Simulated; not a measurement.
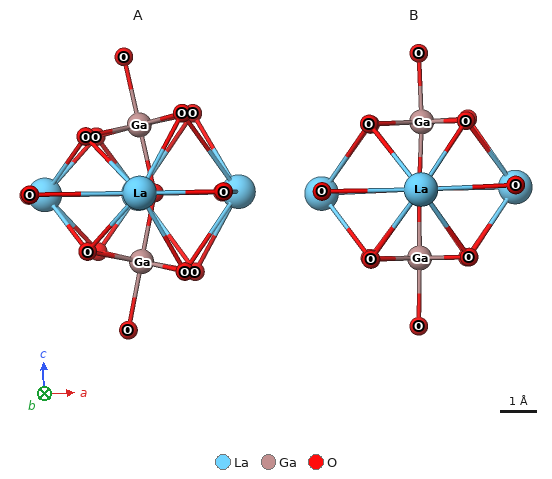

Two geometries of crystalline LaGaO3 (built on the cubic perovskite type), drawn at one scale. One is the start of a relaxation, the other its converged end. A ball-and-stick model of the atoms within 4.2 Å of the atom that moves most (axes of the cell of the calculation), seen along the b axis.

Method: DFT, PBEsol, plane waves, PAW. Settings: plane-wave cutoff 420 eV; k-point mesh 4 × 4 × 2; occupations fermi dirac; smearing width 0.05 eV; no spin polarisation; cell and atoms relaxed; force threshold 0.01 eV/Å; at most 120 steps.

**Which one is relaxed?**

Structure A is the relaxed one. Case: shaken. After 7 accepted moves (9 points after the start) the energy has fallen by 79.1 meV per atom. Largest force component: 2.2 eV/Å at the start, 0.00055 eV/Å at the end. Pressure: −2.11 GPa at the start and 0.00 GPa at the end. The SCF was repeated twice at an unchanged geometry on a basis and grid sized afresh for the cell, which shifted the energy by 0.1 meV per atom at most. The atom that moves furthest relative to the cell is an O atom (0.41 Å roughly along +a). Largest moves by element: O 0.41 Å, La 0.22 Å, Ga 0.08 Å. The volume changes by −0.1 %, with a 5.505 → 5.501 Å (−0.1 %), b 5.507 → 5.497 Å (−0.2 %), c 7.754 → 7.766 Å (+0.2 %), α 89.6° → 90.0°, β 88.1° → 90.0°, γ 89.3° → 90.0°. Among the contacts that change: La–O 2.684 → 3.222 Å, La–O 2.728 → 3.222 Å, La–O 2.777 → 3.222 Å, La–O 2.777 → 3.124 Å. Among the angles between lasting bonds that change: Ga–O–Ga 177.6° → 156.2°, La–O–Ga 94.8° → 78.2°, La–O–La 177.8° → 161.7°. The space group (tolerance 0.01 Å) goes from P1 (No. 1) to Pnma (No. 62). The run took 50 s on 1 × NVIDIA H100 80GB HBM3 with 2 threads of AMD EPYC 7R13 Processor (Zen 3), on a shared host, peak memory 1.1 GiB.
